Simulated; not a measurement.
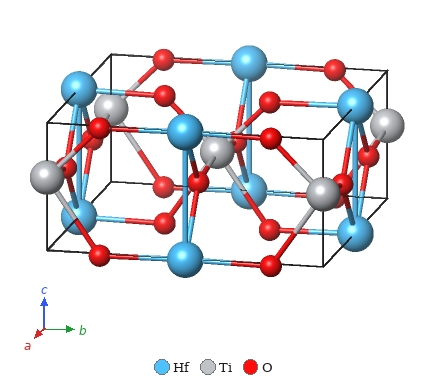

The image is a ball-and-stick drawing of a crystal, viewed slightly off an axis. One conventional unit cell is framed, with atoms on its boundary repeated.

HfTiO₄, space group Cmm2 (No. 35), a = 6.63 Å, b = 6.82 Å, c = 3.17 Å, α = 90.00°, β = 90.00°, γ = 90.00°.

Level of theory and settings: DFT r2SCAN, scalar-relativistic, plane waves, PAW, a kinetic-energy cutoff of 500 eV, k-points about 0.25 Å⁻¹ apart, Gaussian smearing of 0.02 eV, no spin polarisation.

What does the calculation say: metal or gapped?

Answer. An insulator at this level, with a gap of 3.13 eV, indirect; the smallest direct gap is 3.36 eV.

Would the cell expand or shrink if it could?

Answer. The computed pressure is -5.0 GPa (stretched: it would shrink).

It goes back to a structure type filled with these elements by a generator (whether the compound takes this form wasn't checked). Earlier steps of the study, as a rule a relaxation of our own, may have changed the cell and positions, so they can lie some per cent off the listed ones. It went into a calculation with the program.

At this level of theory the run's own cell isn't at rest (stretched, at -5 GPa), so its distances can differ from those at equilibrium, the more so the softer the solid.

The r2SCAN single point behind this (6 atoms in its input) took 43 s of wall time on 4 threads of Intel Xeon Platinum 8375C (Ice Lake), with a peak memory of 0.9 GiB. The command was `dft run input.yaml --threads 4 --pin off --max-ram 8192MiB --backend cpu --events-out ev --progress --plain --runs-dir out`. The host was shared, so the time is rough. The program was a development build.
